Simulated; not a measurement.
```xyz
2
Lattice="2.9719 0.0000 0.0000 0.0000 2.9719 0.0000 0.0000 0.0000 2.9719" Properties=species:S:1:pos:R:3 pbc="T T T"
Ti    1.4859    1.4859    1.4859
Co    0.0000    0.0000    0.0000
```

Space group Pm-3m; started from the CuAu (L1_0)_123 prototype, which need not be the ambient phase; computed without spin polarisation.

Theory: DFT PBE, scalar-relativistic, plane waves, PAW.

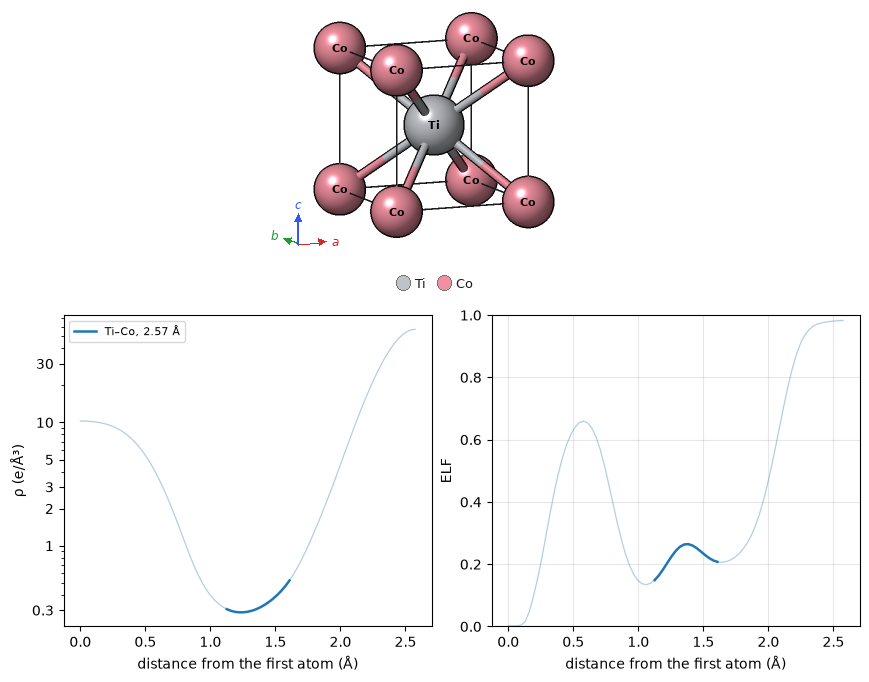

TiCo. Valence charge density (pseudo) and ELF along straight lines between neighbouring atoms. Thin, pale parts lie inside the atomic spheres. The structure is drawn too.

The density is the valence pseudo-density of a PAW calculation; it isn't the true density close to the nuclei.

Q: What can be read from the curves?

A: Ti–Co (2.57 Å): ρ at the midpoint is about 0.29 e/Å³; the ELF is about 0.25 at the midpoint; no shared electron pair shows on this line.

Cost: the PBE cell relaxation behind this (2 atoms in its input) needed 35 s of wall time on one thread of Arm Neoverse N1, with a peak memory of 0.4 GiB. The host was shared, so the time is rough. The program was a development build.
